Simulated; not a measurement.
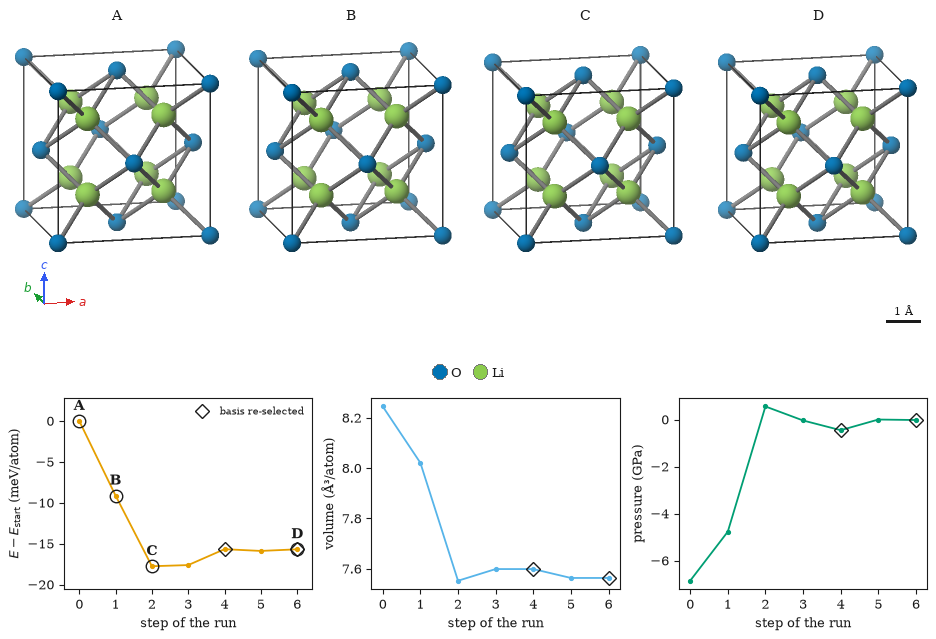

Frames of a relaxation of a crystal of Li2O (built on the antifluorite type), marked on the history of the run. The picture is a ball-and-stick view of the conventional cell (4 times the calculation's cell), seen slightly off an axis. Lengths and directions refer to the drawn axes.

Level of theory: DFT, LDA, plane waves, PAW. (plane-wave cutoff 420 eV; k-point mesh 8 × 8 × 8; occupations fermi dirac; smearing width 0.02 eV; no spin polarisation; cell and atoms relaxed; force threshold 0.005 eV/Å)

### Describe the path.

The atoms keep their places relative to the cell (all moves are under 0.005 Å). The drawn cell changes as follows: a = b = c 4.625 → 4.494 Å (−2.8 %); the volume changes by −8.3 %. Some distances before and after: Li–Li 2.313 → 2.247 Å, Li–O 2.003 → 1.946 Å. The space group stays Fm-3m (No. 225). Over 4 accepted moves (6 points after the start) the energy falls by 15.7 meV per atom. All forces vanish by symmetry, so only the cell relaxes. The pressure goes from −6.86 to −0.02 GPa. The SCF was repeated twice at an unchanged geometry on a basis and grid sized afresh for the cell, which shifted the energy by 1.9 meV per atom at most. Energy changes below include the shifts from bases selected anew. From step 0 to 1: volume −2.7 %, energy −9.1 meV per atom. From step 1 to 2: volume −5.8 %, energy −8.6 meV per atom. From step 2 to 6: volume +0.1 %, energy +2.1 meV per atom.

```csv
step,"E − E(0), meV/atom","pressure, GPa","volume, Å³/atom",note
0,0.00,-6.86,8.245,
1,-9.13,-4.77,8.021,
2,-17.76,0.56,7.553,
3,-17.62,-0.04,7.599,
4,-15.67,-0.45,7.599,"same geometry, new basis"
5,-15.89,0.00,7.564,
6,-15.69,-0.02,7.564,"same geometry, new basis"
```

Time and hardware: the LDA relaxation behind this (3 atoms in its input) took 1.7 s of wall time on 4 threads of Arm Neoverse V1, with a peak memory of 0.27 GiB. Launch command: `dft run input.yaml --threads 4 --pin off --max-ram 7372MiB --backend cpu --events-out ev --progress --plain --runs-dir out`. The host was shared with other jobs. The program was a development build.
